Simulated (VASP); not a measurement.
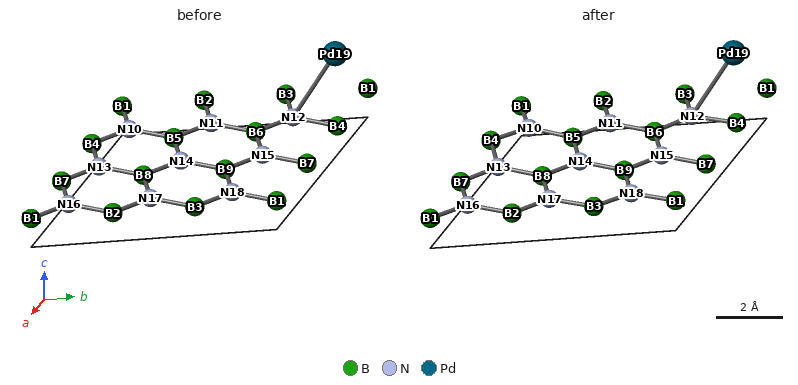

The structure of a slab of composition B9PdN9 before (left) and after (right) a relaxation, at one scale.

Style: ball-and-stick. Shown: the cell of the calculation, outlined in the plane, without the vacuum, from a free direction.

The run lets the atoms move in a fixed cell.

Level of theory: Kohn-Sham DFT of a periodic cell, PBE, VASP PAW PBE potentials, recommended in VASP 6.6.1.

Input file:
```
PREC = Accurate
ENCUT = 520
EDIFF = 1E-6
ISMEAR = 0
SIGMA = 0.02
LREAL = Auto
LASPH = True
NELM = 100
ALGO = Normal
ISIF = 2
LWAVE = False
LCHARG = False
GGA = PE
IBRION = 2
NSW = 80
EDIFFG = -0.03
```

Command:
```bash
cat potpaw_PBE.64/B/POTCAR potpaw_PBE.64/N/POTCAR potpaw_PBE.64/Pd/POTCAR > POTCAR
mpirun -np 1 vasp_std > vasp.out
```

### Describe what moved and what it gained.

The energy falls by 74.9 meV per cell of the calculation in 38 geometry steps. The largest force component goes from 1 to 0.024 eV/Å. The largest move relative to the layer's centre is that of B4, 0.12 Å at 8° to the normal (+c side). By element the largest moves are B 0.12 Å, Pd 0.10 Å, N 0.05 Å. The cell doesn't change. Among the contacts that change: B4–Pd19 2.291 → 2.182 Å, N10–Pd19 2.579 → 2.519 Å, B4–N10 1.449 → 1.467 Å, B4–N13 1.449 → 1.458 Å. Bond angles that change, for instance: B5–N10–Pd19 112.0° → 115.0°, B4–N10–Pd19 62.1° → 59.6°, N10–Pd19–N12 58.2° → 60.3°. It ran on 1 thread of AMD EPYC 9R45 96-Core Processor (Zen 5), on a shared host.

Time and hardware: the PBE relaxation behind this (19 atoms in its input) needed 33 min of wall time on one MPI rank of AMD EPYC 9R45 (Zen 5). The machine was shared, so the time is rough.
